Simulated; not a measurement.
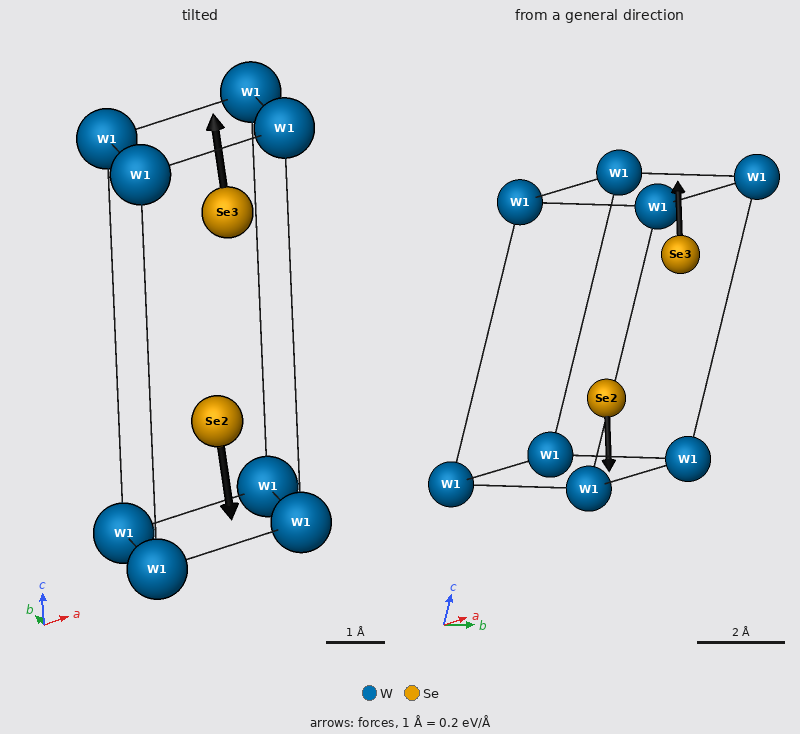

The structure above is drawn in spheres-only style and viewed slightly off an axis and from a general direction. The cell (the run's own, in a reduced setting) is outlined; an atom on or near a face, edge or corner is repeated at each equivalent position. The arrows are the computed forces on the atoms.

System: WSe$_{2}$. Calculation details: unnamed code, DFT, LDA, plane waves, PAW; a basis cut at 420 eV, k-points about 0.22 Å⁻¹ apart, no spin polarisation.

> Are the atoms in equilibrium?

No. The atoms still feel forces of up to about 0.27 eV/Å, far above a usual threshold of 0.01 to 0.03 eV/Å.

> On which atom is the force largest?

Se2 and Se3, about 0.27 eV/Å.

The model was built from a structure type filled with these elements by a generator (whether the compound takes this form wasn't checked). Earlier steps of the study, as a rule a relaxation of our own, may have changed the cell and positions, so they can lie some per cent off the listed ones. The program was used for an electronic-structure calculation on it.

The LDA single point behind this (3 atoms in its input) took 16 s of wall time on 2 threads of Arm Neoverse V1, with a peak memory of 0.46 GiB. Launch command: `dft run input.yaml --threads 2 --pin off --max-ram 2211MiB --backend cpu --events-out ev --progress --plain --runs-dir out`. The host was shared, and the program was a development build.
